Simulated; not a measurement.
Given this structure, the end point of a relaxation with DFT, PBE, plane waves (420 eV) with PAW, scalar-relativistic; the starting structure was generated, so it need not be a known form of this composition, written in its standard cell:

```cif
data_structure
_symmetry_space_group_name_H-M 'P6/mmm'
_symmetry_Int_Tables_number 191
_cell_length_a 4.3387
_cell_length_b 4.3387
_cell_length_c 2.6626
_cell_angle_alpha 90.000
_cell_angle_beta 90.000
_cell_angle_gamma 120.000
_cell_volume 43.41
loop_
_atom_site_label
_atom_site_type_symbol
_atom_site_symmetry_multiplicity
_atom_site_Wyckoff_symbol
_atom_site_fract_x
_atom_site_fract_y
_atom_site_fract_z
_atom_site_occupancy
Rh1 Rh 1 a 0.00000 0.00000 0.00000 1
Rh2 Rh 2 d 0.33333 0.66667 0.50000 1
```

Q: What does the kinematic electron diffraction pattern along [100] look like at 200 kV (B = 0.3 Å²)?

A: The spots form a rectangular net whose two shortest vectors correspond to d = 3.76 Å and 2.66 Å, 90.0° apart. They are 0 1 0 (itself too weak to see) and 0 0 1. The pattern has symmetry 2mm. Reflections such as 0 1 0, 0 2 0, 0 1 -2 are allowed by the space group alone, but for these atoms absent or too weak to see.

Strongest reflections with d > 1.07 Å, one of each family (|F|² from tabulated Gaussian fits of the electron scattering factors, times a small damping for the curvature of the Ewald sphere):

```
  hkl  d (Å)  I (strongest = 100)
0 1 1  2.172                  100
0 0 2  1.331                   83
0 3 0  1.252                   71
0 2 1  1.535                   51
0 0 1  2.663                   34
0 3 1  1.133                    6
```

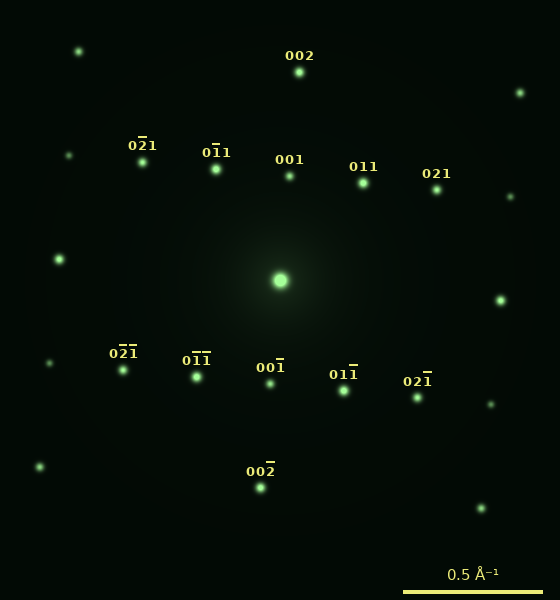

Calculated pattern, seen from the source side with [100] pointing towards the source.

Timing: the PBE relaxation behind this (3 atoms in its input) took 43 s on one thread (processor not recorded). The program was a development build.
